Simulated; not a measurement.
System: PrO, space group Fm-3m (No. 225) (one of a set of cubic test structures, which need not be the stable phase).

Input of one of the runs behind the figure:
```
crystal:
  lattice:
    - [0.0, 2.451757378591, 2.451757378591]
    - [2.451757378591, 0.0, 2.451757378591]
    - [2.451757378591, 2.451757378591, 0.0]
  atoms:
    - { symbol: Pr, position: [0, 0, 0] }
    - { symbol: O, position: [0.5, 0.5, 0.5] }
kpoints:
  mp_grid: { grid: [12, 12, 12] }
hamiltonian:
  xc: r2scan
  pseudopotentials:
    kind: paw
    paw:
      O: "pseudopotentials/pbe/paw/dft_paw_generated_hard_1/O.paw"
      Pr: "pseudopotentials/pbe/paw/dft_paw_generated_hard_1/Pr.paw"
scf:
  occupations: { method: fermi_dirac, width: 0.1 }
  convergence: { dr2_threshold: "1e-9 eV" }
  max_iter: 300
output:
  forces: true
  stress: true
basis:
  xc_grid: 2
```

Launched with:
```bash
dft run input.yaml --threads 1
```

How it was computed, with a development build: equation of state of a cubic crystal from periodic Kohn-Sham density functional theory without spin, third-order Birch-Murnaghan fit to the free energies; pressure corrected for the finite basis. Level: r2SCAN.

structure type rock salt; atoms in cell 2; space group number 225; lattice centring face-centred primitive; k mesh 12×12×12; occupation method Fermi–Dirac; occupation width 0.1 eV; wave cutoff 700 eV; datasets hard PAW; density tolerance 1e−09 eV; bands 24; density cutoff ratio 4; search for lower states default; xc grid level 2.

Predict the energy above the lowest point and pressure against volume. The volume takes the values 13.84, 14.29, 14.74, 15.19, 15.64 Å³/atom.

A third-order Birch–Murnaghan fit gives V0 = 15.06 Å³/atom, B0 = 145 GPa and B′ = 4.3. The energy above the lowest point is 52.1 meV/atom at volume 13.84 Å³/atom and 8.8 meV/atom at 15.64 Å³/atom; the lowest computed point is at volume 15.19 Å³/atom (0.0 meV/atom). The pressure falls from 14.8 GPa at volume 13.84 Å³/atom to −5.0 GPa at 15.64 Å³/atom, and changes sign near 15.07 Å³/atom.

```csv
volume (Å³/atom),energy above the lowest point (meV/atom),pressure (GPa)
13.84,52.1,14.8
14.29,19.5,8.6
14.74,2.9,3.3
15.19,0.0,-1.2
15.64,8.8,-5.0
```

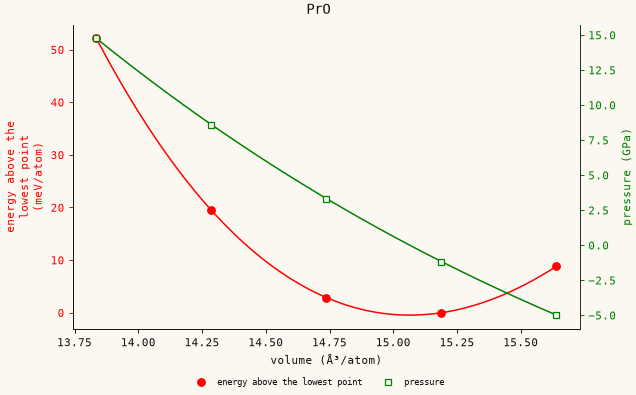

Note: open f shell treated without spin; open f shell, state may not be the lowest; pseudopotentials made with PBE, not this functional.
